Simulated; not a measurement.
**CsSrBr$_{3}$: density, localisation and related maps**

Input

```
crystal:
  lattice:
    - [5.9641671519, 0.0, 0.0]
    - [0.0, 5.9641671519, 0.0]
    - [0.0, 0.0, 5.9641671519]
  atoms:
    - { symbol: Cs, position: [0.0, 0.0, 0.0] }
    - { symbol: Sr, position: [0.5, 0.5, 0.5] }
    - { symbol: Br, position: [0.5, 0.5, 0.0] }
    - { symbol: Br, position: [0.5, 0.0, 0.5] }
    - { symbol: Br, position: [0.0, 0.5, 0.5] }
kpoints:
  mp_grid: { grid: [4, 4, 4] }
  band_path:
    path: [[0.0, 0.0, 0.0], [0.0, 0.5, 0.0], [0.5, 0.5, 0.0], [0.5, 0.5, 0.5]]
    npoints: 1
hamiltonian:
  xc: pbe
scf:
  occupations: { method: fermi_dirac, width: 0.02 }
  n_extra_bands: 5
output:
  forces: true
  stress: true
  eigenvalues: true
  write_density: true
  write_potential: true
  elf: true
  volumetric_format: npy
```

Command:

```sh
dft run input.yaml --threads 4 --pin off --max-ram 4608MiB --backend cpu --events-out ev --progress --plain --runs-dir out
```

Below, planes, directions and counts refer to the conventional cell (a = 5.96 Å, b = 5.96 Å, c = 5.96 Å, α = 90.00°, β = 90.00°, γ = 90.00°).

Space group Pm-3m; started from the cubic perovskite prototype, which need not be the ambient phase.

The calculation used DFT, PBE, plane waves, PAW.

The density is the valence pseudo-density of a PAW calculation; it isn't the true density close to the nuclei.

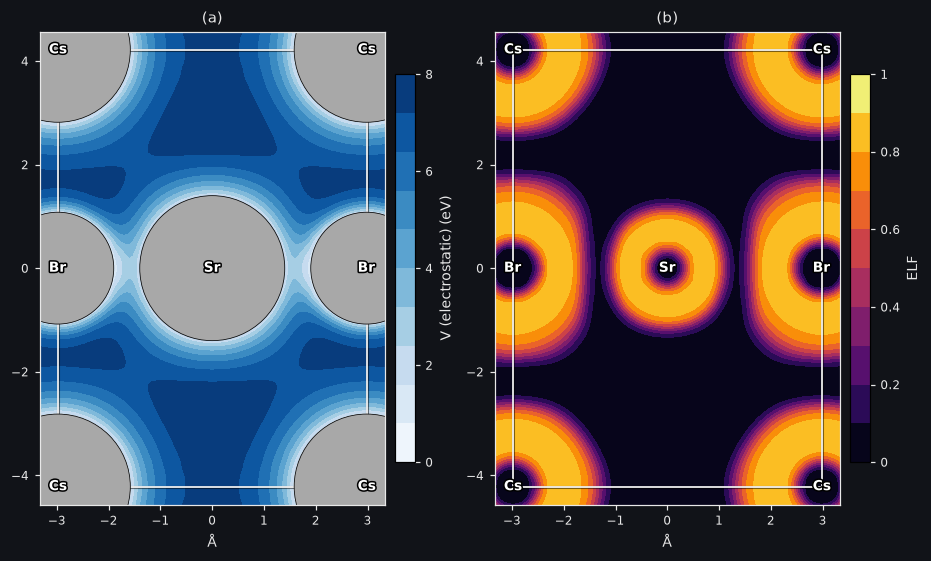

Figure 1. (a) electrostatic potential (local pseudopotential plus Hartree) felt by an electron; (b) ELF on the (11̄0) plane of the conventional cell. Grey discs cover the atomic cores in the potential map.

Read the bonding off the picture.

The section cuts through Cs, Sr and Br sites.
Sr–Br (2.98 Å): the ELF is about 0.20 at the midpoint and 0.10 at its lowest between the atoms (a largely ionic contact).
Cs–Br (4.22 Å): the ELF is about 0 at the midpoint: a closed-shell, largely ionic contact.
The features right at Cs and Sr lie inside the PAW spheres, where the map follows smoothed inner orbitals and isn't to be read closely.
Outside the cores the potential energy rises away from the atoms and is highest about 2.3 Å from the nearest atoms; its zero is arbitrary.

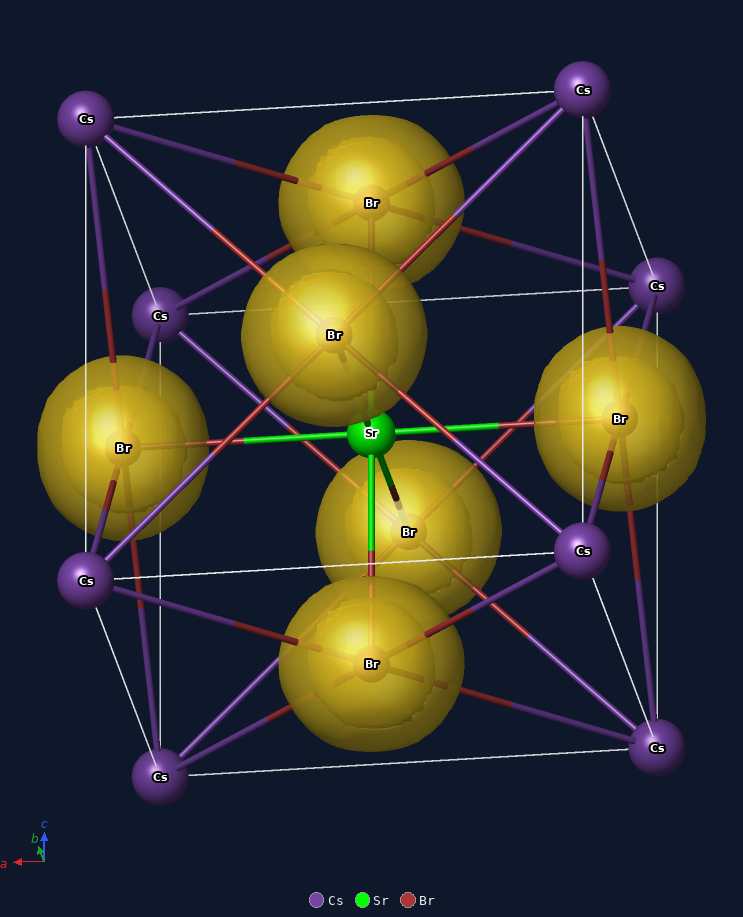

Figure 2. Isosurface of the ELF at 0.85 (yellow), seen at an oblique angle. Core shells and regions of very low density are left out. Sticks mark near contacts.

Describe the localisation domains.

At this value the surface marks out three regions wrapped around Br (the valence shell of each), counted in one cell of 5 atoms. Any copies at cell faces, edges or corners count once.

Does the calculation give a band gap?

It is gapped, with a Kohn–Sham gap of 4.2 eV on the k-point mesh (the band edges may lie off the mesh, which would make the gap smaller).

The PBE single point behind this (5 atoms in its input) needed 1.3 s of wall time on 4 threads of Arm Neoverse V2, with a peak memory of 0.5 GiB. The host was shared, so the time is rough. The program was a development build.
